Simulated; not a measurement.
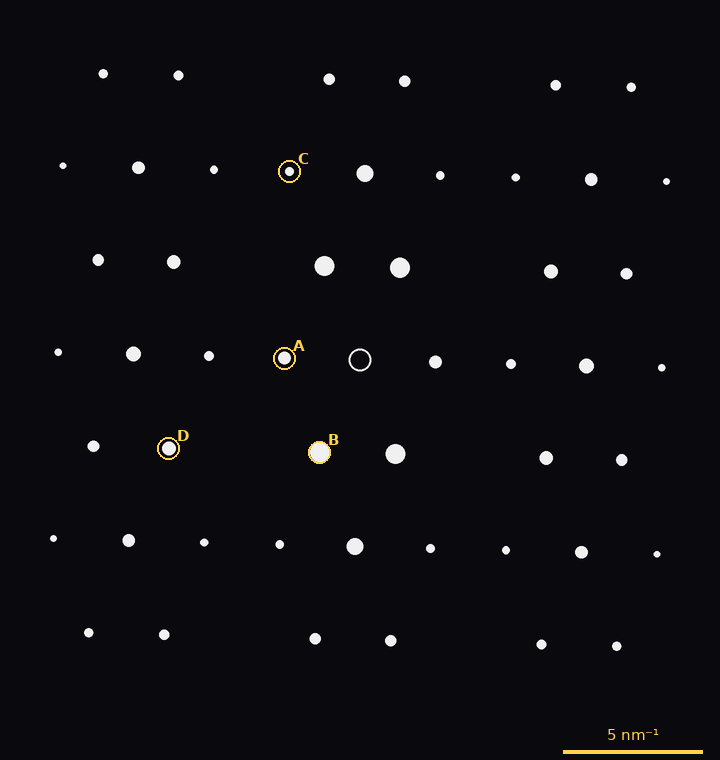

Computed electron diffraction pattern, 300 kV, single scattering only, B = 0.3 Å². The zone axis points towards the electron source and the pattern is seen from the source side.

Crystal: Te, space group P6_3/mmc (No. 194), a = 4.24 Å, c = 8.33 Å (hexagonal axes). Structure: coordinates from a relaxation with the program, DFT, PBE, plane waves (420 eV) with PAW, scalar-relativistic; the starting structure was generated, so it need not be a known form of this composition.

Spot A is indexed 0 -1 0 and spot B 1 -1 -2.

**What are the indices of the remaining marked spots?**

C = 2A − 2B = -2 0 4 (d = 1.377 Å). D = 2A + B = 1 -3 -2 (d = 1.316 Å).

**Give [uvw].**

The cross product of A and B is parallel to [201]; every spot obeys hu + kv + lw = 0.

The PBE relaxation behind this (4 atoms in its input) took 2.2 min (wall time) on one thread (processor not recorded). The program was a development build.
